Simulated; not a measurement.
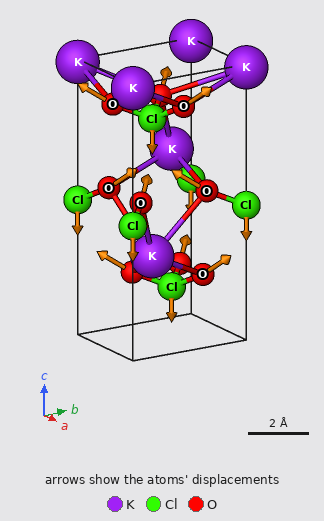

One vibrational mode of a crystal of KClO3 (a generated structure) at the zone centre. The orange arrows are the displacements of the atoms (eigenvector over the root of the mass), of arbitrary overall length and sign. A ball-and-stick model of the conventional cell (3 times the calculation's cell), seen from a free direction. Lengths and directions refer to the drawn axes.

Theory: DFT PBE, scalar-relativistic, plane waves, PAW.

The input:
```yaml
crystal:
  lattice:
    - [2.8995399032, 1.6740501437, 3.1395928967]
    - [-2.8995399032, 1.6740501437, 3.1395928967]
    - [0.0, -3.3481002873, 3.1395928967]
  atoms:
    - { symbol: K, position: [0.9891929285, 0.9891929285, 0.9891929285] }
    - { symbol: Cl, position: [0.4887172386, 0.4887172386, 0.4887172386] }
    - { symbol: O, position: [0.4091559662, 0.4091559662, 0.8283226589] }
    - { symbol: O, position: [0.4091559662, 0.8283226589, 0.4091559662] }
    - { symbol: O, position: [0.8283226589, 0.4091559662, 0.4091559662] }
basis:
  ecutwfc: 420
kpoints:
  mp_grid: { grid: [6, 6, 6] }
hamiltonian:
  xc: pbe
scf:
  occupations: { method: fixed }
output:
  eigenvalues: true
phonons:
  method: dfpt
  dielectric: true
  rigid_motions: translations
  eigenvectors: true
  qmesh: [2, 2, 2]
  temperatures: { t_max: 1000, t_step: 100 }
  qpath:
    path:
      - [[0.0, 0.0, 0.0], [0.5, 0.5, 0.5], [0.64379416, 0.35620584, 0.5]]
      - [[0.5, -0.35620584, 0.35620584], [0.5, 0.0, 0.0], [0.0, 0.0, 0.0], [0.42810292, -0.42810292, 0.0]]
      - [[0.57189708, 0.0, 0.42810292], [0.5, 0.0, 0.5], [0.0, 0.0, 0.0]]
    npoints: 8
```

Run as
```bash
dft run input.yaml --threads 1 --pin off --max-ram 2560MiB --backend cpu --events-out ev --progress --plain --runs-dir out
```

Frequencies are those without the non-analytic (LO–TO) term.

Q: What mode is this, and where does it lie in the spectrum?

A: This is the A₁ mode at 895 cm⁻¹, optical level 7 of 8, counted from below, infrared- and Raman-active by symmetry. The K atoms hardly move; it stretches short Cl–O bonds (1.51 Å); the kinetic energy is shared as O 72 %, Cl 28 %. Its infrared intensity is 1.3 (D/Å)²/amu.

Cost: the PBE phonon run behind this took 12 min (wall time) on one thread of Arm Neoverse V1, with a peak memory of 1.1 GiB. The host was shared, and the program was a development build.
